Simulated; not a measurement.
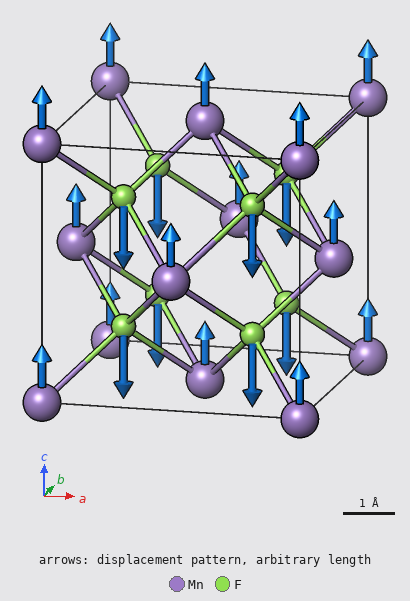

The lowest optical mode of solid MnF2 (a generated structure), space group Fm-3m (No. 225), at the zone centre. Displacements are drawn as blue arrows; their common scale and sign are arbitrary. A ball-and-stick model of the conventional cell (4 times the calculation's cell), seen slightly off an axis. Lengths and directions refer to the drawn axes.

These are results of DFT PBE, scalar-relativistic, plane waves, PAW, not measurements.

Input file:
```yaml
crystal:
  lattice:
    - [0.0, 2.6179783, 2.6179783]
    - [2.6179783, 0.0, 2.6179783]
    - [2.6179783, 2.6179783, 0.0]
  atoms:
    - { symbol: Mn, position: [0.0, 0.0, 0.0], spin: 4.79 }
    - { symbol: F, position: [0.25, 0.25, 0.25] }
    - { symbol: F, position: [0.75, 0.75, 0.75] }
basis:
  ecutwfc: 420
kpoints:
  mp_grid: { grid: [10, 10, 10] }
hamiltonian:
  xc: pbe
scf:
  occupations: { method: gaussian, width: 0.02 }
output:
  eigenvalues: true
  populations: true
magnetization:
  spin_polarized: true
phonons:
  method: dfpt
  dielectric: true
  rigid_motions: translations
  eigenvectors: true
  qmesh: [2, 2, 2]
  temperatures: { t_max: 1000, t_step: 100 }
  qpath:
    path:
      - [[0.0, 0.0, 0.0], [0.5, 0.0, 0.5], [0.625, 0.25, 0.625]]
      - [[0.375, 0.375, 0.75], [0.0, 0.0, 0.0], [0.5, 0.5, 0.5], [0.5, 0.25, 0.75], [0.5, 0.0, 0.5]]
    npoints: 8
```

Command:
```bash
dft run input.yaml --threads 1 --pin off --max-ram 3072MiB --backend cpu --events-out ev --progress --plain --runs-dir out
```

Frequencies are those without the non-analytic (LO–TO) term.

Q: Is this crystal at a minimum with respect to the drawn distortion?

A: Yes: this softest mode has a real frequency, and so have all others here. That speaks for this wave vector alone: the rest of the zone isn't judged here. This is the T₁u mode (triply degenerate; one member of the set is drawn) at 171 cm⁻¹, the lowest optical level, infrared-active by symmetry. The F sublattice moves against the Mn sublattice, along c; the kinetic energy is shared as F 59 %, Mn 41 %. Its infrared intensity is 20 (D/Å)²/amu for the set. The value is the transverse one; the longitudinal partner lies at 409 cm⁻¹.

The PBE phonon run behind this took 6.6 min of wall time on one thread of Arm Neoverse V2, with a peak memory of 1.4 GiB. The host was shared with other jobs. The program was a development build.
